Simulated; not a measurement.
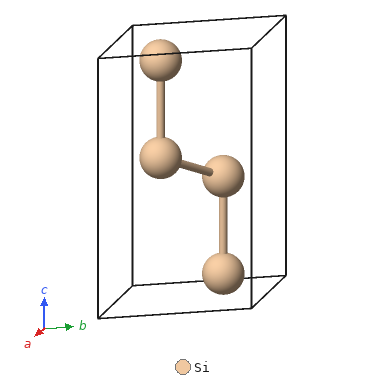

System: Si, space group P6_3/mmc (No. 194). The picture shows the cell.

Starting cell:
```
CELL_PARAMETERS angstrom
3.85131 0.00000 0.00000
-1.92566 3.33533 0.00000
0.00000 0.00000 6.36575
ATOMIC_POSITIONS crystal
Si 0.66667 0.33333 0.56294
Si 0.33333 0.66667 0.06294
Si 0.66667 0.33333 0.93706
Si 0.33333 0.66667 0.43706
```

How it was computed, with an electronic-structure code: harmonic phonon frequencies at the irreducible points of a q mesh with atoms at rest in the given cell, q in fractions of the reciprocal cell vectors, no long-range term at q = 0, imaginary frequencies are negative, the first points where there are many; plane waves with PAW datasets. Level: PBE, no spin polarisation.

wave cutoff 420 eV; k mesh 12×12×6; occupations fixed; pressure 0 GPa; phonon method linear response; q mesh 2×2×1.

Predict the phonon frequencies at several wave vectors (in fractions of the reciprocal vectors of the given cell).

No frequency is imaginary, so the structure is stable to these displacements at the wave vectors computed. The highest mode among the wave vectors computed lies at 497.4 cm⁻¹, at (0 0 0).

```csv
at,frequency (cm⁻¹)
(0 0 0),0.0
(0 0 0),0.0
(0 0 0),0.0
(0 0 0),102.8
(0 0 0),102.8
(0 0 0),369.9
(0 0 0),401.5
(0 0 0),479.3
(0 0 0),479.3
(0 0 0),497.3
(0 0 0),497.3
(0 0 0),497.4
(0 -0.5 0),108.0
(0 -0.5 0),135.3
(0 -0.5 0),169.3
(0 -0.5 0),201.8
(0 -0.5 0),300.5
(0 -0.5 0),338.4
(0 -0.5 0),395.2
(0 -0.5 0),412.1
(0 -0.5 0),448.2
(0 -0.5 0),451.0
(0 -0.5 0),472.8
(0 -0.5 0),478.6
```

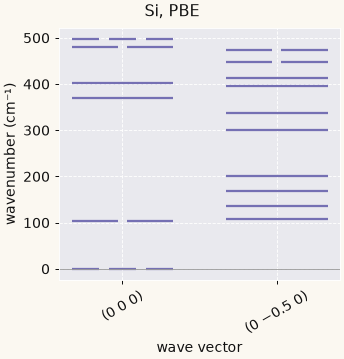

Imaginary frequencies are drawn as negative.

Note: a crossing between the sampled k points may be missed; response not fully shown to be converged on the k mesh.

The PBE phonon run behind this needed 7.7 min of wall time on one thread of Intel Xeon at 2.5 GHz (Skylake/Cascade Lake), with a peak memory of 1.3 GiB. The command was `dft run input.yaml --threads 1 --pin off --max-ram 2560MiB --backend cpu --events-out ev --progress --plain --runs-dir out`. The host was shared with other jobs. The program was a development build.
